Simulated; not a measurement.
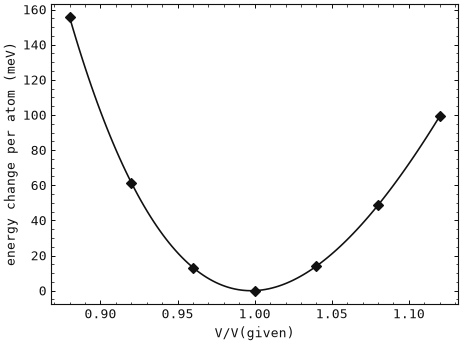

Plotted: energy change per atom against V/V(given).

Calculation: plane-wave DFT, scalar-relativistic PAW made under PBE with cores redone for the functional, no dispersion; the given relaxed cell is scaled uniformly, energy at zero smearing counts from the unscaled cell, pressure at the given Fermi-Dirac smearing is positive in compression. Level: r2SCAN, no spin polarisation.

> For which of these solids was it computed?
A. Pd, P6_3/mmc (No. 194), 15.0 Å³/atom
B. Y, Fm-3m (No. 225), 33.3 Å³/atom
C. Bi, P6/mmm (No. 191), 31.5 Å³/atom

A, Pd: energy change per atom from 0 meV to 156 meV, V0 14.99 Å³/atom, B0 182 GPa. The others give: Bi, energy change per atom from 0.00 meV to 98.27 meV, V0 31.6 Å³/atom, B0 52.9 GPa; Y, energy change per atom from 0.00 meV to 61.66 meV, V0 33.19 Å³/atom, B0 37.1 GPa.

Cost: 21 timed runs behind this (r2SCAN equation of state) took 3.4 to 38 s of wall time each (median 16 s), on one thread of Intel Xeon Platinum 8259CL (Skylake/Cascade Lake). The hosts were shared with other jobs. The program was a development build.
